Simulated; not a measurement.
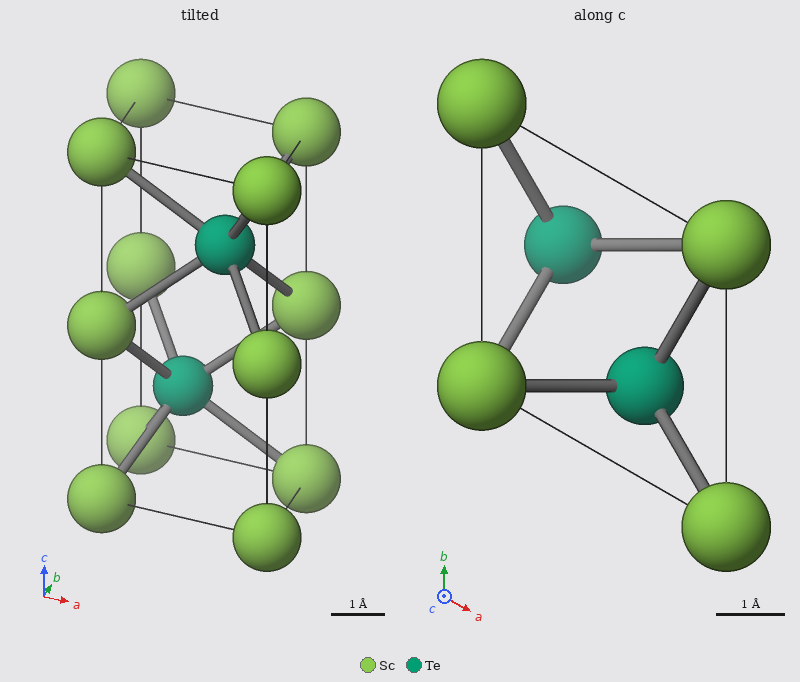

The crystal in a ball-and-stick representation, seen slightly off an axis and along the c axis. One conventional unit cell is framed, with atoms on its boundary repeated.

ScTe, nickel arsenide (NiAs) type, space group P6_3/mmc (No. 194), a = 4.157 Å, b = 4.157 Å, c = 6.896 Å, α = 90.00°, β = 90.00°, γ = 120.00°. Its origin is a structure type known for this compound. Earlier steps of the study may have refined or changed the cell and positions. It went into a calculation with the program.

This one geometry was computed with an electronic-structure code (DFT, plane waves, PAW) at four levels of theory: r2SCAN, PBEsol, PBE with spin-orbit coupling and LDA.

Which level gives the highest pressure at this volume, and what does that say about its equilibrium volume?

Highest: r2SCAN (-0.3 GPa) and PBE with spin-orbit coupling (0.0 GPa), which points to the largest equilibrium volume. Lowest, with the smallest volume: LDA (-4.9 GPa). Levels within 0.5 GPa of each other can't be told apart.

How does the band gap change with the level of theory?

All levels give a metal.

Collect the results in a table.

| level | cutoff (eV) | k-mesh of the run's cell | gap (eV) | pressure (GPa) |
| --- | --- | --- | --- | --- |
| r2SCAN | 500 | 10×10×6 | metal | -0.3 |
| PBEsol | 420 | 10×10×6 | metal | -2.9 |
| PBE with spin-orbit coupling | 420 | 10×10×6 | metal | 0.0 |
| LDA | 420 | 10×10×6 | metal | -4.9 |

Gaps are taken on the k-mesh or band path of each run.

Wall-clock times with 4 atoms in the input: LDA single point, 5.5 s; PBEsol single point, 5.6 s; r2SCAN single point, 15 s; PBE single point with spin-orbit coupling, 48 s. They ran on 2 threads of Arm Neoverse V2. Launch command: `dft run input.yaml --threads 2 --pin off --max-ram 2662MiB --backend cpu --events-out ev --progress --plain --runs-dir out`. Each time covers all that its run computed. The hosts were shared, and the program was a development build.
